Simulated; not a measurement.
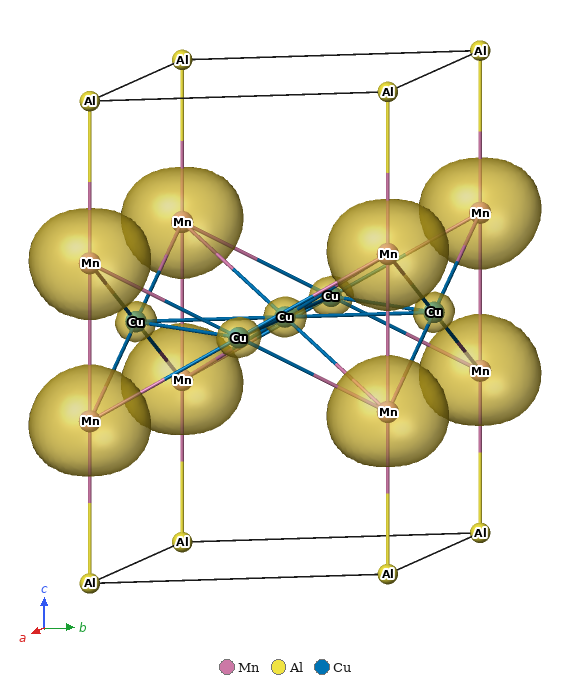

Mn$_{2}$AlCu$_{3}$. Isosurfaces of the magnetisation density (up minus down) at +0.2 (yellow) and −0.2 e/Å³ (cyan), seen slightly off an axis. Sticks mark near contacts.

Space group P6/mmm; a structure generated by program, which may or may not match a known phase; spin-polarised.

Method: DFT PBE, scalar-relativistic, plane waves, PAW.

In a PAW calculation such maps are meaningful between the atoms, not at the nuclei.

**Where is the spin, and how is it ordered?**

The largest spin moments sit on Mn: +3.6 μB (×2) in one cell of 6 atoms, with smaller moments on other sites: Al (up to −0.07 μB) and Cu (up to +0.09 μB): parallel moments (a ferromagnetic arrangement) in this solution. The cell of the calculation (6 atoms) carries 7.8 μB of net spin moment. Only one sign reaches the isovalue.

A run of the PBE cell relaxation behind this (6 atoms in its input) needed 4.3 min (wall time) on one thread of Intel Xeon 6975P-C (Granite Rapids), with a peak memory of 1.2 GiB. The host was shared with other jobs. The program was a development build.
